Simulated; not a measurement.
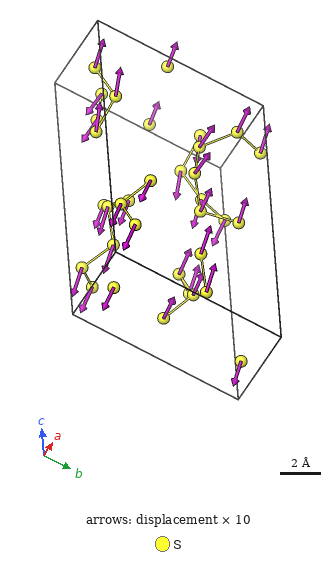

This is a relaxation of a crystal of S (built on the alpha type). The starting structure is drawn; purple arrows show the displacements (the part carried along by the change of the cell is left out), 10 times their true length.

Style: ball-and-stick. Shown: the reduced cell, from a free direction. Lengths and directions refer to the drawn axes.

Level of theory: DFT r2SCAN, scalar-relativistic, plane waves, PAW.

Input file:
```yaml
crystal:
  lattice:
    - [0.0, 7.4449066275, 13.0394974096]
    - [6.2880509926, 0.0, 13.0394974096]
    - [6.2880509926, 7.4449066275, 0.0]
  atoms:
    - { symbol: S, position: [0.0824050602, 0.2498826184, 0.2812078919] }
    - { symbol: S, position: [0.3865044294, 0.2812078919, 0.2498826184] }
    - { symbol: S, position: [0.2812078919, 0.3865044294, 0.0824050602] }
    - { symbol: S, position: [0.2498826184, 0.0824050602, 0.3865044294] }
    - { symbol: S, position: [0.1675949398, 1.0001173816, 0.9687921081] }
    - { symbol: S, position: [0.8634955706, 0.9687921081, 1.0001173816] }
    - { symbol: S, position: [0.9687921081, 0.8634955706, 0.1675949398] }
    - { symbol: S, position: [1.0001173816, 0.1675949398, 0.8634955706] }
    - { symbol: S, position: [0.3373936165, 0.4291230624, 0.3519218833] }
    - { symbol: S, position: [0.8815614378, 0.3519218833, 0.4291230624] }
    - { symbol: S, position: [0.3519218833, 0.8815614378, 0.3373936165] }
    - { symbol: S, position: [0.4291230624, 0.3373936165, 0.8815614378] }
    - { symbol: S, position: [0.9126063835, 0.8208769376, 0.8980781167] }
    - { symbol: S, position: [0.3684385622, 0.8980781167, 0.8208769376] }
    - { symbol: S, position: [0.8980781167, 0.3684385622, 0.9126063835] }
    - { symbol: S, position: [0.8208769376, 0.9126063835, 0.3684385622] }
    - { symbol: S, position: [0.5086982811, 0.3979746035, 0.2629805601] }
    - { symbol: S, position: [0.8303465554, 0.2629805601, 0.3979746035] }
    - { symbol: S, position: [0.2629805601, 0.8303465554, 0.5086982811] }
    - { symbol: S, position: [0.3979746035, 0.5086982811, 0.8303465554] }
    - { symbol: S, position: [0.7413017189, 0.8520253965, 0.9870194399] }
    - { symbol: S, position: [0.4196534446, 0.9870194399, 0.8520253965] }
    - { symbol: S, position: [0.9870194399, 0.4196534446, 0.7413017189] }
    - { symbol: S, position: [0.8520253965, 0.7413017189, 0.4196534446] }
    - { symbol: S, position: [0.4548535672, 0.5511309007, 0.100094211] }
    - { symbol: S, position: [0.8939213211, 0.100094211, 0.5511309007] }
    - { symbol: S, position: [0.100094211, 0.8939213211, 0.4548535672] }
    - { symbol: S, position: [0.5511309007, 0.4548535672, 0.8939213211] }
    - { symbol: S, position: [0.7951464328, 0.6988690993, 0.149905789] }
    - { symbol: S, position: [0.3560786789, 0.149905789, 0.6988690993] }
    - { symbol: S, position: [0.149905789, 0.3560786789, 0.7951464328] }
    - { symbol: S, position: [0.6988690993, 0.7951464328, 0.3560786789] }
basis:
  ecutwfc: 600
  ecutrho_ratio: 5
kpoints:
  mp_grid: { grid: [4, 4, 4] }
hamiltonian:
  xc: r2scan
scf:
  occupations: { method: gaussian, width: 0.05 }
output:
  forces: true
  stress: true
  eigenvalues: true
relax:
  f_tol: 0.02
  max_steps: 40
  cell: { stress_tol: 0.2, fix: [volume] }
```

Question: What happened in the run?

Answer: Over 5 accepted moves (6 points after the start) the energy falls by 70.4 meV per cell of the calculation. Largest force component: 0.24 eV/Å at the start, 0.012 eV/Å at the end. The pressure goes from −1.00 to −0.27 GPa. The SCF was repeated once at an unchanged geometry on a basis and grid sized afresh for the cell, which shifted the energy by less than 0.05 meV per cell of the calculation at most. The largest moves relative to the cell, 0.17 Å, are those of 8 atoms (S1, S2, S3, S4 and others). S4 goes roughly along [−1 −1 −2]. The drawn cell changes at constant volume: a = b 9.745 → 9.804 Å (+0.6 %), c 14.476 → 14.357 Å (−0.8 %), γ 99.6° → 100.3°. Among the contacts that change: S17–S25 2.070 → 2.055 Å, S10–S18 2.070 → 2.056 Å. The space group stays Fddd (No. 70). The run took of the order of 80 core-minutes on a shared host.
